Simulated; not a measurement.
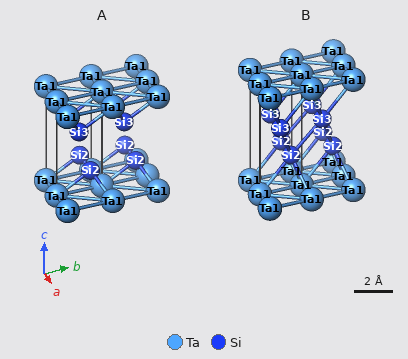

Two geometries of a crystal of TaSi2 (a generated structure, set up in P-3m1) (coarse preliminary run), drawn at one scale. One is the start of a relaxation, the other its converged end. Style: ball-and-stick. Shown: the cell of the calculation, repeated 2 × 2 × 1 with one cell outlined, slightly off an axis.

All numbers below come from DFT PBE, scalar-relativistic, plane waves, PAW. Set-up: plane-wave cutoff 420 eV; k-point mesh 6 × 6 × 4; occupations gaussian; smearing width 0.1 eV; no spin polarisation; cell and atoms relaxed; force threshold 0.04 eV/Å; at most 70 steps.

> Which geometry has the lower energy?

Structure B is the relaxed one. The largest moves relative to the cell, 0.57 Å, are those of Si2 and Si3. Si3 goes along −c. Ta stays in place. The volume changes by +0.1 %, with a = b 3.197 → 2.952 Å (−7.7 %), c 5.241 → 6.152 Å (+17.4 %). Among the contacts that change: Si2–Si3 3.205 → 2.580 Å, Ta1–Si2 2.264 → 2.710 Å, Ta1–Ta1 3.197 → 2.952 Å. Among the angles between lasting bonds that change: Ta1–Si2–Ta1 89.8° → 66.0°. The space group stays P-3m1 (No. 164). The energy falls by 4.881 eV per cell of the calculation in 7 accepted moves (8 points after the start). The largest force component goes from 7.6 to 0.0011 eV/Å. Pressure: 58.64 GPa at the start and 0.05 GPa at the end. The SCF was repeated once at an unchanged geometry on a basis and grid sized afresh for the cell, which shifted the energy by 5.1 meV per cell of the calculation at most. The run took 12 s on 1 thread of Arm Neoverse V2 (shared host), peak memory 0.31 GiB.
